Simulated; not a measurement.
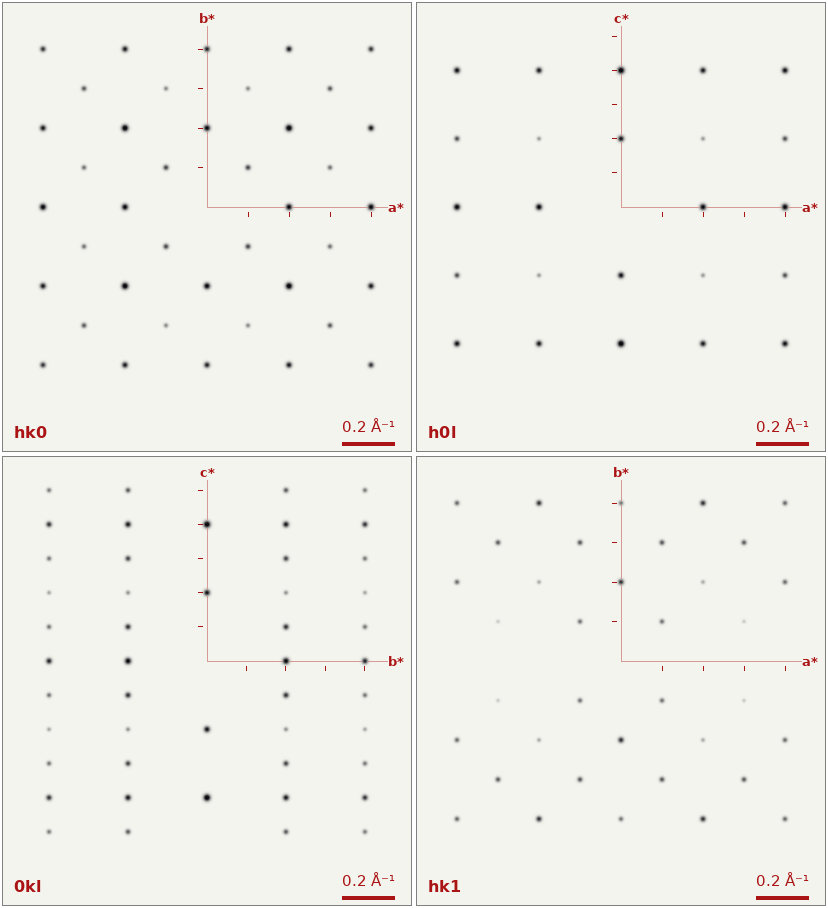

Four undistorted layers of reciprocal space, calculated for a single crystal (X-rays, kinematic |F|², B = 0.5 Å²). Tick marks count the reciprocal lattice steps of the conventional cell along each axis.

Read the reciprocal cell and give the direct cell.

Answer. a* = 0.159, b* = 0.153, c* = 0.133 Å⁻¹; the cell is orthorhombic with a = 6.28 Å, b = 6.52 Å, c = 7.53 Å.

List the systematic absences.

Answer. Reflections are present only under these conditions. hkl: h + k = 2n; hk0: h + k = 2n; h0l: h = 2n, l = 2n; 0kl: k = 2n; h00: h = 2n; 0k0: k = 2n; 00l: l = 2n. The lattice is C-centred (C).

Which space groups fit?

Answer. The intensities have Laue symmetry mmm (the hk0 layer shows 2mm, hk1 shows 2mm). With these conditions the candidates are Cmc2_1 (No. 36), C2cm (No. 40), Cmcm (No. 63) (symbols for these axes; some are non-standard settings). Diffraction geometry alone does not choose among them; the structure has Cmcm. The compound is KBrO2. Structure: a model structure set up as the input of an electronic-structure calculation (not necessarily at equilibrium).
